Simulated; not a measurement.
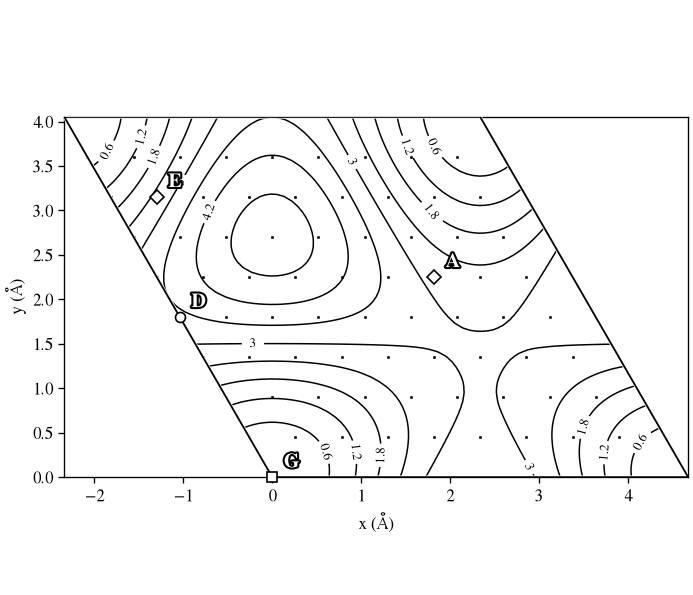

A bilayer of two CdTe sheets of the honeycomb type, the upper one turned by 180 degrees about the normal (4 atoms in the cell). The upper layer of a bilayer is slid over the lower one; relaxed at each slide: nothing; the origin of the map has Te4 above Cd1; the distance between the facing planes is held at 4.00 Å. Places are given modulo a cell vector. The map is drawn in real space over the plane of the slide. Grid: 9 × 9 points; 19 points were computed and 62 follow by symmetry. Energies: meV/Å², counted from the lowest grid point. At a held distance the lowest stacking need not be the one that binds best once the distance relaxes. The calculation used DFT PBE+D3(BJ), scalar-relativistic, plane waves, PAW. Settings: cutoff 420 eV, k-mesh 6×6×1, gaussian smearing 0.05 eV, no spin polarisation.

In the figure: contour lines labelled in meV/Å², dots at the grid points, the outline of one cell of the plane, lettered points. Between grid points the surface is interpolated.

Question: What kind of point is each of A, E, G: minimum, saddle, maximum or slope?

Answer: A: on a slope; E: on a slope; G: minimum. (In these two coordinates alone; a stationary point may lie a little off the grid point.)

Question: Rank the lettered points by energy, lowest first.

Answer: G (0.00 meV/Å²), E (2.55 meV/Å²), A (2.83 meV/Å²), D (3.48 meV/Å²).

PAW datasets: the set soft_1.

Timing: the run behind this (4 atoms in its input) took 8.1 min on one thread of Arm Neoverse V1. Command: `dft run input.yaml --threads 1 --pin off --max-ram 3072MiB --backend cpu --events-out ev --progress --plain --runs-dir out`. The host was shared, so the time is rough. The program was a development build.
